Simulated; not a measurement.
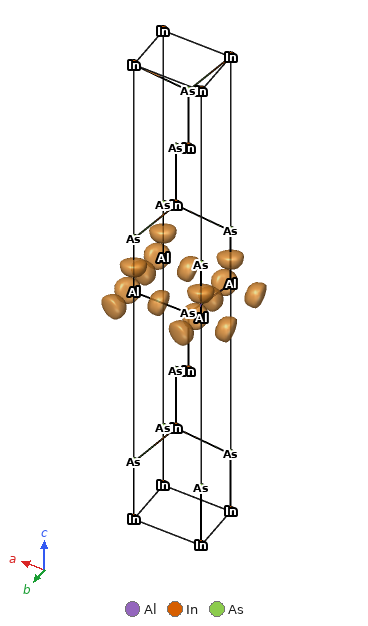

*AlIn5As6. Isosurface of the electron localisation function at 0.8 (orange), seen at an oblique angle. Only the valence region is drawn (cores and ρ < 0.01 e/Å³ removed). Sticks mark near contacts.*

Space group P3m1; a structure generated by program, which may or may not match a known phase.

Computed with DFT PBE, scalar-relativistic, plane waves, PAW.

In a PAW calculation such maps are meaningful between the atoms, not at the nuclei.

What do the ELF domains correspond to?

Answer. The ELF exceeds this value in four regions between bonded Al–As atoms, counted in one cell of 12 atoms. Any copies at cell faces, edges or corners count once. Profiles from the grid: Al–As (2.48 Å): the ELF peaks at about 0.90 between the atoms. In–As (2.66 Å): the ELF peaks at about 0.75 between the atoms.

The PBE cell relaxation behind this (12 atoms in its input) took 43 s of wall time on 4 threads of Intel Xeon 6975P-C (Granite Rapids), with a peak memory of 1.5 GiB. The host was shared with other jobs. The program was a development build.
